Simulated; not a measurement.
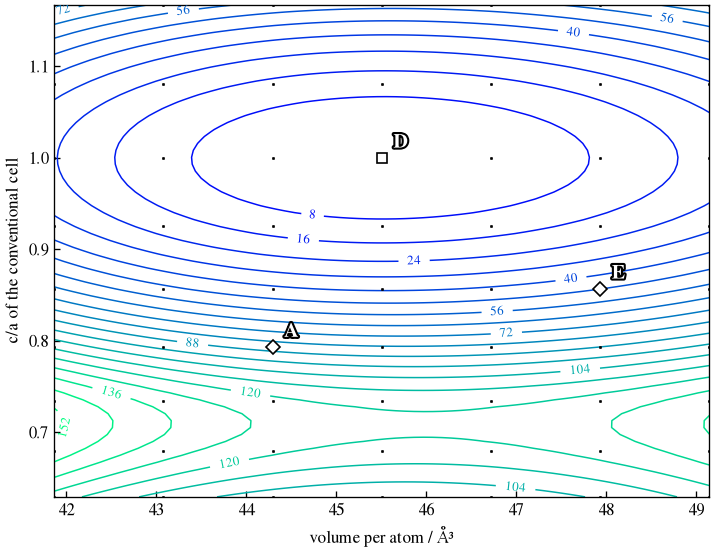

Ac (Fm-3m, No. 225; 1 atom in the cell). 
- The energy is mapped over volume and the cell's shape.
- The first coordinate is: volume per atom; the second: c/a of the conventional cell.
- Nothing is relaxed (symmetry fixes all fractional coordinates).
- The grid has 7 × 9 points.
- Points are written as (first, second).
- All energies are given in meV/atom relative to the lowest grid point.
- Method: DFT PBE, scalar-relativistic, plane waves, PAW. Settings: cutoff 600 eV, k-mesh 16×16×16, gaussian smearing 0.15 eV, no spin polarisation.

The picture shows contour lines labelled in meV/atom (none above 152), dots at the grid points, lettered points. Between grid points the surface is interpolated.

### Which space group has the cell at each letter?

A: I4/mmm; D: Fm-3m; E: I4/mmm.

### What kind of point is each of A, D, E: minimum, saddle, maximum or slope?

A: on a slope; D: minimum; E: on a slope. (In these two coordinates alone; a stationary point may lie a little off the grid point.)

### Rank the lettered points by energy, lowest first.

D (0 meV/atom), E (48 meV/atom), A (84 meV/atom).

Cost: the run behind this took 9.5 min of wall time on 2 threads of Arm Neoverse V2. Command: `dft run input.yaml --threads 2 --pin off --max-ram 5120MiB --backend cpu --events-out ev --progress --plain --runs-dir out`. The host was shared, so the time is rough. The program was a development build.
